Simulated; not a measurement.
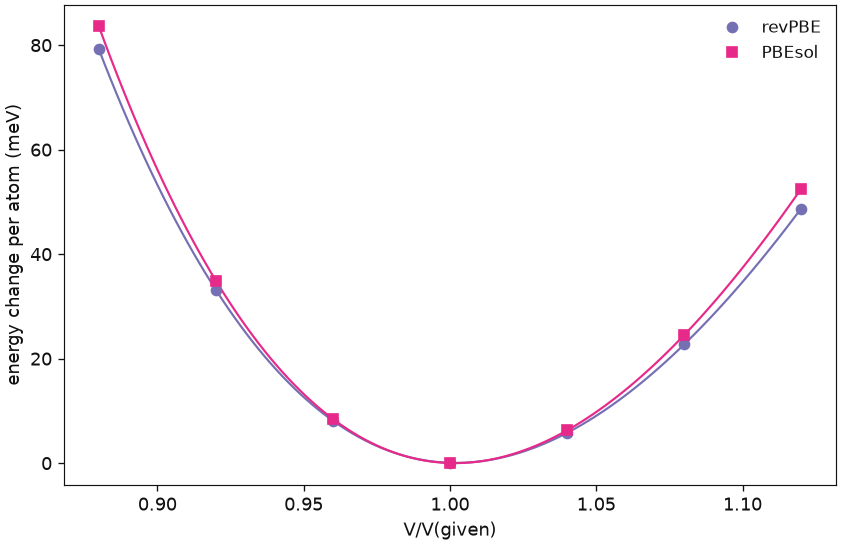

**Figure.** Energy change per atom against V/V(given), with one curve for each functional, for Si (space group Im-3m).

V(given) differs: revPBE 14.75 Å³/atom, PBEsol 14.25 Å³/atom.

The fitted equilibrium volumes, smallest first, are PBEsol 14.27, revPBE 14.78 Å³/atom. The fitted bulk moduli, smallest first, are revPBE 92, PBEsol 102 GPa.

Computed with an electronic-structure code: plane-wave DFT, scalar-relativistic PAW made under PBE with cores redone for the functional, no dispersion; the given relaxed cell is scaled uniformly, energy at zero smearing counts from the unscaled cell, pressure at the given Fermi-Dirac smearing is positive in compression. All runs: no spin polarisation.

```
       setting     value
   wave cutoff    420 eV
smearing width    0.1 eV
        k mesh  16×16×16
```

Timing: 14 timed runs behind this needed 0.49 to 0.9 s of wall time each (median 0.65 s), on 2 threads of Arm Neoverse V1 (where recorded). Some hosts were shared, and the program was a development build.
